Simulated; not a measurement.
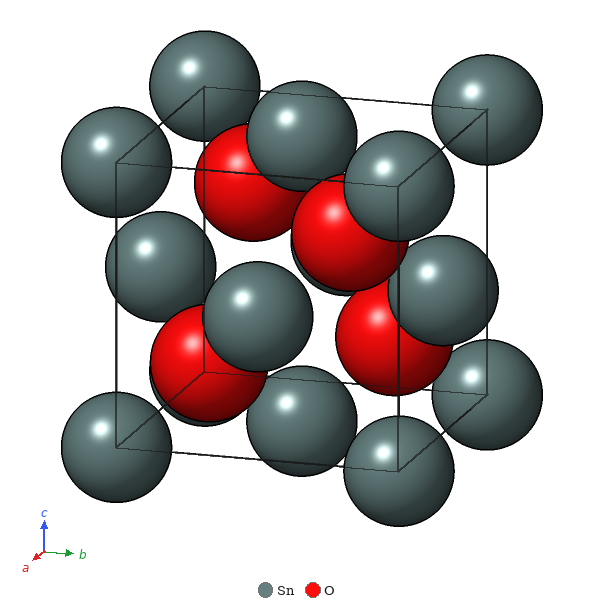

The image is a space-filling drawing of a crystal, viewed slightly off an axis. Atoms at the boundary of the conventional unit cell (the box) are drawn once for each face, edge or corner they touch.

SnO, space group F-43m (No. 216), a = 5.52 Å, b = 5.52 Å, c = 5.52 Å, α = 90.00°, β = 90.00°, γ = 90.00°.

Run with DFT, r2SCAN, plane waves, PAW and these settings: plane waves up to 500 eV, k-points about 0.25 Å⁻¹ apart, Fermi-Dirac smearing of 0.02 eV, no spin polarisation.

Metal or not?

Answer. No gap: in this calculation bands cross the Fermi level.

Which way would the volume go on relaxing?

Answer. The computed pressure is -3.4 GPa (stretched: it would shrink).

The structure was taken from a structure type filled with these elements by a generator (whether the compound takes this form wasn't checked). The cell was then strained or its atoms displaced on purpose. It was the input of a calculation with the program.

The r2SCAN single point behind this (2 atoms in its input) took 2.7 s of wall time on 4 threads (processor not recorded). The program was a development build.
